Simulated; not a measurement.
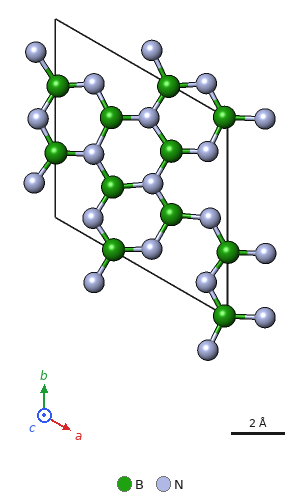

Starting frame of a dynamics run of a slab of hBN monolayer (18 atoms in the cell). It starts from the last geometry of an earlier run, with fresh velocities. A ball-and-stick model of the simulation cell, with the vacuum cut short, seen along the c axis. Bonds to atoms that aren't drawn are left out.

Computed with DFT PBE, scalar-relativistic, plane waves, PAW.

The input:
```yaml
crystal:
  lattice:
    - [7.53, 0.0, 0.0]
    - [-3.765, 6.521171, 0.0]
    - [0.0, 0.0, 13.0]
  atoms:
    - { symbol: B, position: [-0.01740484, -0.00420385, 0.07408812] }
    - { symbol: "N", position: [0.21819319, 0.10541358, 0.07648785] }
    - { symbol: B, position: [0.00368771, 0.32699422, 0.0853692] }
    - { symbol: "N", position: [0.22217952, 0.43001715, 0.0782881] }
    - { symbol: B, position: [0.01502432, 0.66893185, 0.07306843] }
    - { symbol: "N", position: [0.22461005, 0.78518924, 0.06914552] }
    - { symbol: B, position: [0.33824905, 0.00699429, 0.0826581] }
    - { symbol: "N", position: [0.56040764, 0.12135974, 0.07867559] }
    - { symbol: B, position: [0.33240259, 0.31933993, 0.07507807] }
    - { symbol: "N", position: [0.56543146, 0.45316729, 0.07302754] }
    - { symbol: B, position: [0.32508478, 0.66522214, 0.08207656] }
    - { symbol: "N", position: [0.54359486, 0.77398909, 0.07256992] }
    - { symbol: B, position: [0.65808613, -0.01082258, 0.07926645] }
    - { symbol: "N", position: [0.87707331, 0.11257632, 0.06929675] }
    - { symbol: B, position: [0.67506628, 0.35223907, 0.07352019] }
    - { symbol: "N", position: [0.89939574, 0.4463462, 0.08373671] }
    - { symbol: B, position: [0.67368328, 0.67068433, 0.08067224] }
    - { symbol: "N", position: [0.88612033, 0.77550747, 0.08066932] }
basis:
  ecutwfc: 420.0
kpoints:
  mp_grid: { grid: [2, 2, 1] }
hamiltonian:
  xc: pbe
scf:
  occupations: { method: fermi_dirac, width: 0.05 }
  lower_state_search: "off"
md:
  timestep: 1
  n_steps: 130
  ensemble: nve
  temperature: 1400.0
  initial_velocities: maxwell_boltzmann
  seed: 416384
```

Run as
```bash
dft run input.yaml --threads 1 --pin off --max-ram 3072MiB --backend cpu --events-out ev --progress --plain --runs-dir out
```

### Predict how the run goes.

Over the second half the temperature averages 1172 K (spread ±190 K). The potential energy in the second half lies on average 27.9 meV per atom above the first frame. Root-mean-square distances from the starting positions over the second half, with the common drift of all atoms taken out: N 0.19 Å, B 0.18 Å. That is small against the typical shortest distance between atoms in the first frame, about 1.4 Å: the atoms vibrate about their sites and the arrangement holds. The total energy stays between −0.46 and 0.64 meV per atom of its start. A straight-line fit has a slope that amounts to −0.031 meV per atom over 130 fs (under 0.1 % of the mean kinetic energy), and the ripple about it is 0.9 % of the kinetic energy's fluctuation. With a drift under 2 % and a ripple under 7 %, the integration is accurate.

Along the run (each row but the first and the last is the mean over the interval that it begins):

```json
{"time (fs)": "0.0", "potential energy (meV/atom)": "0.0", "T (K)": "1400"}
{"time (fs)": "16.0", "potential energy (meV/atom)": "38.1", "T (K)": "1088"}
{"time (fs)": "32.0", "potential energy (meV/atom)": "44.8", "T (K)": "1034"}
{"time (fs)": "48.0", "potential energy (meV/atom)": "52.7", "T (K)": "970"}
{"time (fs)": "64.0", "potential energy (meV/atom)": "24.3", "T (K)": "1202"}
{"time (fs)": "80.0", "potential energy (meV/atom)": "13.1", "T (K)": "1293"}
{"time (fs)": "96.0", "potential energy (meV/atom)": "31.1", "T (K)": "1145"}
{"time (fs)": "112.0", "potential energy (meV/atom)": "43.5", "T (K)": "1044"}
{"time (fs)": "128.0", "potential energy (meV/atom)": "25.0", "T (K)": "1195"}
```

The paths of the atoms, magnified 2 times:

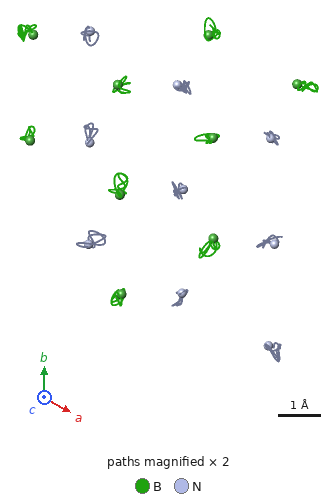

Timing: the PBE dynamics run behind this (18 atoms in its input) took 13 min on one thread of Arm Neoverse V1. The host was shared, and the program was a development build.
